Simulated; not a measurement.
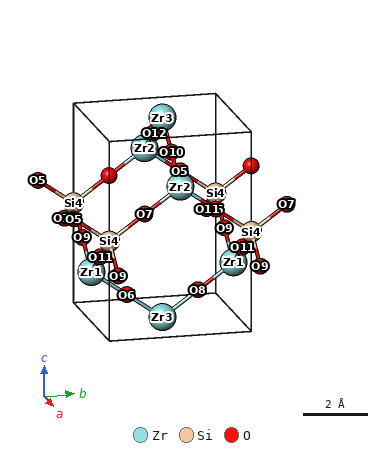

This is the input geometry for a relaxation of crystalline Zr3SiO8 (a generated structure, set up in P-4m2) (coarse preliminary run). The picture is a ball-and-stick view of the cell of the calculation, seen slightly off an axis.

Computed with an electronic-structure code, DFT PBE, scalar-relativistic, plane waves, PAW.

Input
```yaml
crystal:
  lattice:
    - [4.60875121, 0.0, 0.0]
    - [0.0, 4.60875121, 0.0]
    - [0.0, 0.0, 6.51775847]
  atoms:
    - { symbol: Zr, position: [0.5, 0.0, 0.25] }
    - { symbol: Zr, position: [0.0, 0.5, 0.75] }
    - { symbol: Zr, position: [0.5, 0.5, 0.0] }
    - { symbol: Si, position: [0.0, 0.0, 0.5] }
    - { symbol: O, position: [0.0, 0.75, 0.625] }
    - { symbol: O, position: [0.5, 0.25, 0.125] }
    - { symbol: O, position: [0.0, 0.25, 0.625] }
    - { symbol: O, position: [0.5, 0.75, 0.125] }
    - { symbol: O, position: [0.25, 0.0, 0.375] }
    - { symbol: O, position: [0.75, 0.5, 0.875] }
    - { symbol: O, position: [0.75, 0.0, 0.375] }
    - { symbol: O, position: [0.25, 0.5, 0.875] }
basis:
  ecutwfc: 420
kpoints:
  mp_grid: { grid: [4, 4, 4] }
hamiltonian:
  xc: pbe
scf:
  occupations: { method: gaussian, width: 0.1 }
  lower_state_search: "off"
output:
  forces: true
  stress: true
  eigenvalues: true
relax:
  adjacent_minimum: "off"
  f_tol: 0.04
  max_steps: 70
  cell: { stress_tol: 0.4 }
```

Command:
```bash
dft run input.yaml --threads 1 --pin off --max-ram 2560MiB --backend cpu --events-out ev --progress --plain --runs-dir out
```

Where does the relaxation end?

Answer. The energy falls by 10493 meV per atom in 16 accepted moves (19 points after the start). Largest force component: 31 eV/Å at the start, 0.017 eV/Å at the end. Pressure: 383.87 GPa at the start and 0.12 GPa at the end. At 3 points the geometry stayed and the basis and grid were re-selected for the new cell (energy shift of 704 meV per atom at most each time). The largest moves relative to the cell, 0.24 Å, are those of Zr1 and Zr2. Zr2 goes along −c. By element the largest moves are Zr 0.24 Å, O 0.24 Å. Si stays in place. Cell: a = b 4.609 → 6.112 Å (+32.6 %), c 6.518 → 8.722 Å (+33.8 %). Volume +135.4 %. Some distances before and after: Zr1–Zr3 2.822 → 3.901 Å, Zr1–Si4 2.822 → 3.618 Å, Zr1–O11 1.411 → 1.976 Å, Zr3–O10 1.411 → 1.956 Å. Near contacts open: Zr1–Zr3 (2.82 → 3.90 Å), Zr2–Zr3 (2.82 → 3.90 Å). Among the angles between lasting bonds that change: O5–Zr2–O7 109.5° → 117.6°, O10–Zr2–O12 109.5° → 102.4°, O6–Zr3–O8 109.5° → 103.9°. The space group stays P-4m2 (No. 115). Cost: 2.6 min on 1 thread of AMD EPYC 9R45 96-Core Processor (Zen 5) (shared host), peak memory 0.65 GiB.

Final geometry:

```
CELL_PARAMETERS angstrom
6.11218 0.00000 0.00000
0.00000 6.11218 0.00000
0.00000 0.00000 8.72188
ATOMIC_POSITIONS crystal
Zr 0.50000 0.00000 0.27791
Zr 0.00000 0.50000 0.72209
Zr 0.50000 0.50000 0.00000
Si 0.00000 0.00000 0.50000
O 0.00000 0.77659 0.60471
O 0.50000 0.24795 0.13821
O 0.00000 0.22341 0.60471
O 0.50000 0.75205 0.13821
O 0.22341 0.00000 0.39529
O 0.75205 0.50000 0.86179
O 0.77659 0.00000 0.39529
O 0.24795 0.50000 0.86179
```

The end point in the same view:

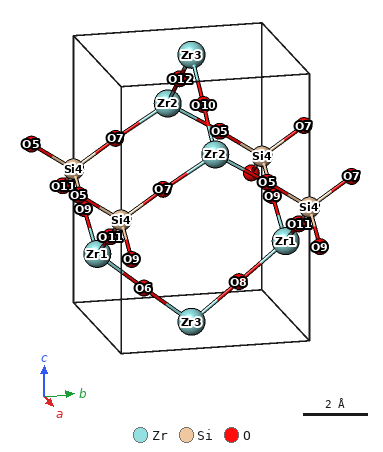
